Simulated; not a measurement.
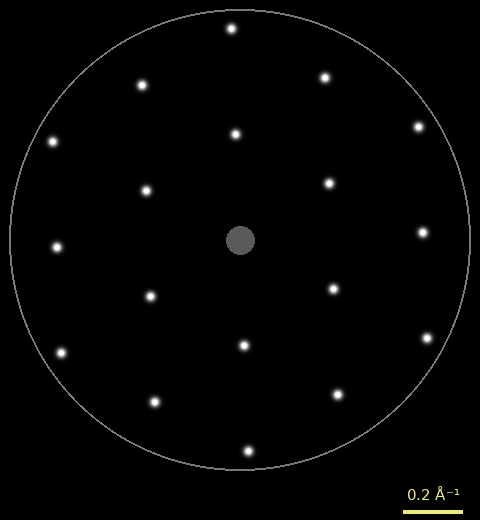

Simulated LEED pattern at 140 eV and normal incidence, from the upper face of a slab model. Spot positions follow from the surface net; brightness is a rough single-scattering estimate from the outer layers, good only for telling present from absent.

Q: Find the real-space surface cell from the pattern.

A: The spots form a hexagonal reciprocal net with shortest vectors 0.362 and 0.362 Å⁻¹ at 60.0°. The primitive real-space mesh has edges 3.19 and 3.19 Å at 60.0° (or its supplement) and area 8.8 Å².

The slab has composition MoS2 (3 atoms a cell, 3.2 Å thick). Structure: the end point of a relaxation with the program, DFT PBE, scalar-relativistic, plane waves, PAW; the starting structure was generated, so it need not be a known form of this composition.

Timing: a run of the PBE cell relaxation behind this (3 atoms in its input) took 22 s on 4 threads of Arm Neoverse N1, with a peak memory of 0.62 GiB. The host was shared with other jobs. The program was a development build.
